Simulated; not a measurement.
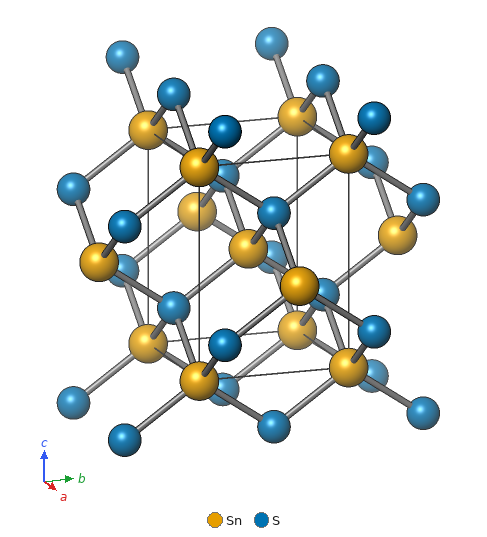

Shown here is a ball-and-stick view of the crystal, taken slightly off an axis. The edges of the conventional unit cell are marked. Atoms just outside the outline that bond to atoms inside are added.

SnS, space group Imm2 (No. 44), a = 4.525 Å, b = 4.640 Å, c = 6.480 Å, α = 90.00°, β = 90.00°, γ = 90.00°. Origin of the cell: a structure type filled with these elements by a generator (whether the compound takes this form wasn't checked). The cell was then strained or its atoms displaced on purpose. A calculation with the program used it as input.

This one geometry was computed with an electronic-structure code (DFT, plane waves, PAW) at three levels of theory: HSE06, r2SCAN and PBE. It was relaxed with r2SCAN and then strained.

Q: How does the band gap change with the level of theory?

A: PBE: a gap of 0.10 eV, indirect; r2SCAN: a gap of 0.14 eV, indirect; HSE06: a gap of 0.48 eV, indirect.

Q: Collect the results in a table.

A:
| level | cutoff (eV) | k-mesh of the run's cell | gap (eV) | pressure (GPa) |
| --- | --- | --- | --- | --- |
| HSE06 | 420 | 6×6×6 | 0.48 | 0.2 |
| r2SCAN | 500 | 8×8×8 | 0.14 | 0.0 |
| PBE | 420 | 8×8×8 | 0.10 | 0.8 |

Gaps are taken on the k-mesh, the band path or extra points of each run.

Wall-clock times with 2 atoms in the input: PBE single point, 5.2 s; r2SCAN single point, 12 s; HSE06 single point, 1.8 min. They ran on 2 threads (processor not recorded). This isn't a like-for-like benchmark. The program was a development build.
